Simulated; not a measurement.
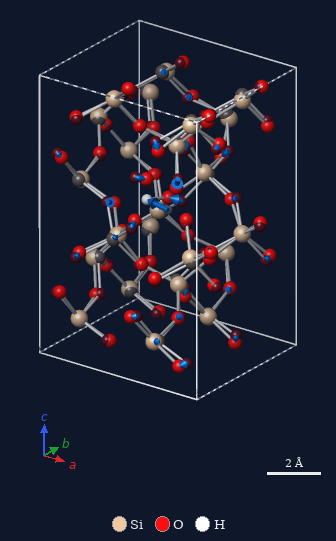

A relaxation of a defect cell of composition Si$_{23}$O$_{48}$H. The starting structure is drawn faded, the final one solid; blue arrows show the displacements, at their true length.

Style: ball-and-stick. Shown: the cell of the calculation (origin shifted), slightly off an axis.

These are results of an electronic-structure code, DFT, PBEsol, PAW, plane waves, not measurements. Settings: plane-wave cutoff 420 eV; k-point mesh 1 × 1 × 1; mesh shifted by (0.25, 0.25, 0.25); collinear spin; atoms relaxed in a fixed cell; force threshold 0.03 eV/Å; at most 80 steps.

Q: Which element moves most?

A: Hydrogen: up to 1.10 Å, against 0.81 Å for oxygen.

Q: Describe the change and its energy.

A: After 23 geometry steps the energy has fallen by 4.868 eV per cell of the calculation. Largest force component: 3.1 eV/Å at the start, 0.016 eV/Å at the end. The largest move is that of the H atom, 1.10 Å roughly along [−3 −1 1]. Largest moves by element: H 1.10 Å, O 0.81 Å, Si 0.25 Å. The cell stays as it was. Some distances before and after: H–O 1.687 → 1.073 Å, O–Si 1.586 → 1.753 Å, O–Si 1.569 → 1.650 Å, O–Si 1.691 → 1.613 Å. New near contacts form: H–O (1.69 → 1.07 Å). Among the angles between lasting bonds that change: Si–O–Si 143.7° → 122.6°, Si–O–Si 145.0° → 161.3°, Si–O–Si 142.3° → 128.3°. The program noted that the starting moments weren't kept.

Timing: the PBEsol relaxation behind this (72 atoms in its input) took 13 min (wall time) on 7 threads of Arm Neoverse V2. The command was `dft run in.yaml --threads 7 --pin off --max-ram 26600MiB --runs-dir r --events-out ev --progress --plain`. The host was shared with other jobs. The program was a development build.
